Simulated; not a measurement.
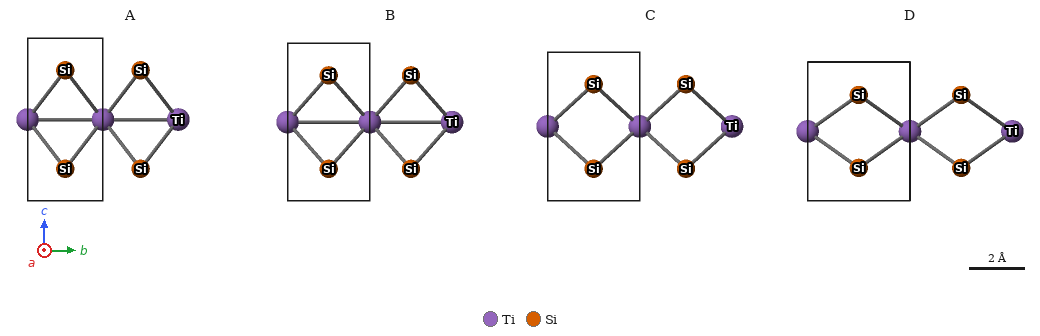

4 geometries from one relaxation of a crystal of TiSi2 (a generated structure, set up in Pmmm), in shuffled order. A ball-and-stick model of the cell of the calculation, repeated 1 × 2 × 1 with one cell outlined, seen along the a axis.

Method: DFT PBE, scalar-relativistic, plane waves, PAW. (plane-wave cutoff 420 eV; k-point mesh 18 × 12 × 10; occupations gaussian; smearing width 0.1 eV; no spin polarisation; cell and atoms relaxed; force threshold 0.01 eV/Å; at most 80 steps)

**Put them in the order of the run, from the start to the converged end.**

D, C, B, A. They are steps 0, 3, 5, 14, at +137 meV per atom, +124 meV per atom, +62.3 meV per atom relative to the last. Over 11 accepted moves (14 points after the start) the energy falls by 137 meV per atom. Largest force component: 0.021 eV/Å at the start, 0.00022 eV/Å at the end. The pressure goes from 0.06 to 0.00 GPa. The line search rejected the trial step at point 7 of the run, counted from 0. At 2 points the geometry stayed and the basis and grid were re-selected for the new cell (energy shift of 3.4 meV per atom at most each time). The largest moves relative to the cell, 0.24 Å, are those of Si atoms. Ti stays in place. Cell: a 2.669 → 2.764 Å (+3.5 %), b 3.769 → 2.773 Å (−26.4 %), c 5.108 → 5.982 Å (+17.1 %). Volume −10.8 %. Among the contacts that change: Ti–Ti 3.769 → 2.773 Å, Si–Si 3.769 → 2.773 Å, Si–Si 2.684 → 3.625 Å, Ti–Ti 2.669 → 2.764 Å. Bond angles that change, for instance: Ti–Si–Ti 89.7° → 62.6°, Ti–Si–Ti 119.7° → 94.4°, Ti–Si–Si 120.2° → 132.8°. The space group (tolerance 0.01 Å) goes from Pmmm (No. 47) to P4/mmm (No. 123).

Run time: a run of the PBE cell relaxation behind this (3 atoms in its input) needed 4.1 min of wall time on one thread of Arm Neoverse V2, with a peak memory of 0.57 GiB. Command: `dft run input.yaml --threads 1 --pin off --max-ram 2560MiB --backend cpu --events-out ev --progress --plain --runs-dir out`. The host was shared with other jobs. The program was a development build.
